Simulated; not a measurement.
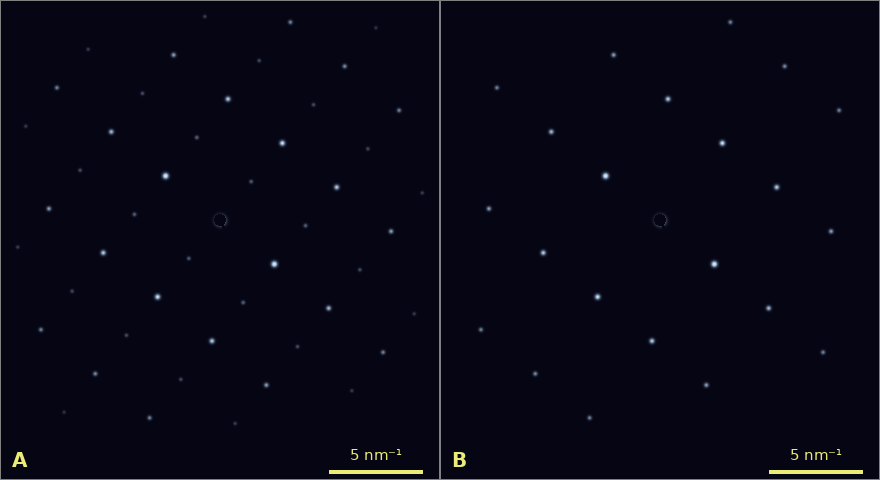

Two kinematic electron diffraction simulations (100 kV, B = 0.5 Å²) along [110] of YTl, space group Pm-3m (No. 221), a = 3.73 Å. In one, Y and Tl are ordered as in the structure; in the other they share their sites at random (average scattering factor, positions unchanged, diffuse scattering left out). Structure: the input geometry of an electronic-structure calculation (not necessarily at equilibrium).

Q: Which pattern belongs to the ordered crystal, and which reflections tell?

A: A is ordered. It has superlattice reflections such as 0 0 1, 1 -1 -1, 1 -1 1, 0 0 3 (d = 3.73 Å for the first), whose structure factor is proportional to f(Y) − f(Tl); they vanish when the two elements are mixed, because the mixed crystal has a smaller primitive cell, and only the fundamental reflections remain.

Timing: the PBEsol single point behind this (2 atoms in its input) needed 4 s (wall time) on 4 threads (processor not recorded). The program was a development build.
